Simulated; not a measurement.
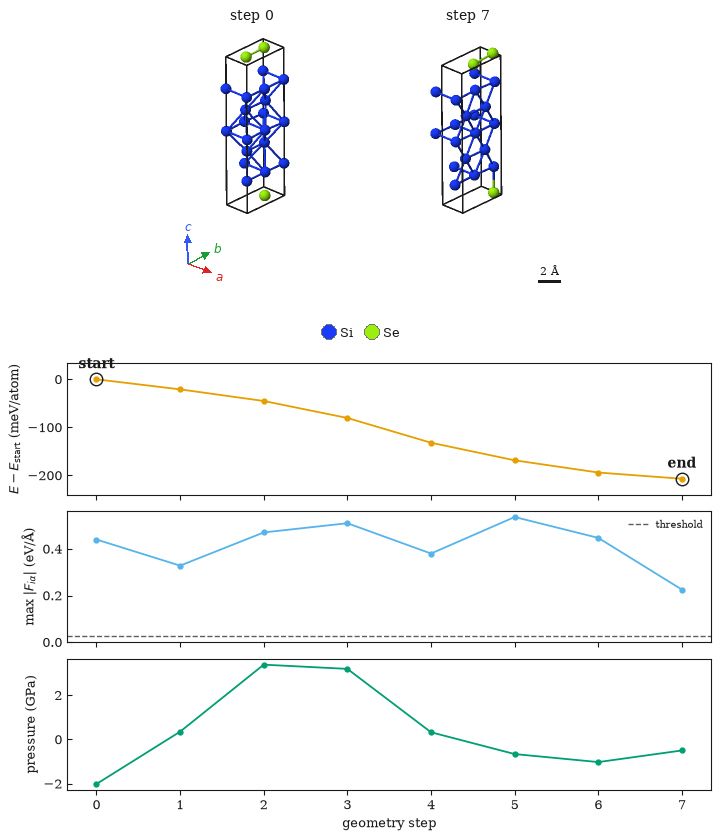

First and last geometry of a relaxation of crystalline Si5Se (a generated structure, set up in P1) (coarse preliminary run), with the history of the run. Style: ball-and-stick. Shown: the cell of the calculation, from a free direction.

Level of theory: DFT PBE, scalar-relativistic, plane waves, PAW. Settings: plane-wave cutoff 420 eV; k-point mesh 8 × 4 × 2; occupations gaussian; smearing width 0.2 eV; no spin polarisation; cell and atoms relaxed; force threshold 0.025 eV/Å; at most 60 steps.

**Read the history and describe the run.**

The run was cut off at its time limit before the relaxation converged, so the last structure is only a point on the way. A Se atom moves most relative to the cell: 1.15 Å roughly along [3 2 0]. By element the largest moves are Se 1.15 Å, Si 0.78 Å. Cell: a 2.655 → 2.565 Å (−3.4 %), b 5.195 → 5.386 Å (+3.7 %), c 15.512 → 14.601 Å (−5.9 %), α 90.6° → 90.8°, β 90.3° → 90.4°, γ 90.8° → 90.1°. Volume −5.7 %. Among the contacts that change: Se–Si 3.788 → 2.692 Å, Se–Si 3.788 → 2.775 Å, Se–Si 3.896 → 2.952 Å, Si–Si 2.830 → 3.668 Å. New near contacts form, among them: Se–Si (3.79 → 2.69 Å). Bond angles that change, for instance: Si–Si–Si 63.5° → 90.6°, Si–Si–Si 116.5° → 89.4°, Si–Si–Si 63.5° → 90.3°. The space group stays P1 (No. 1). After 7 geometry steps the energy has fallen by 207 meV per atom. The largest force component goes from 0.44 to 0.23 eV/Å. Pressure: −2.01 GPa at the start and −0.50 GPa at the end.

Limits of the set-up: without a dispersion correction the spacing of layers or molecules that only dispersion holds together is unreliable.

A run of the PBE cell relaxation behind this (12 atoms in its input) was stopped at its time limit after 5.4 min of wall time on one thread of Arm Neoverse V2, with a peak memory of 0.56 GiB. The command was `dft run input.yaml --threads 1 --pin off --max-ram 2560MiB --backend cpu --events-out ev --progress --plain --runs-dir out`. The host was shared, and the program was a development build.
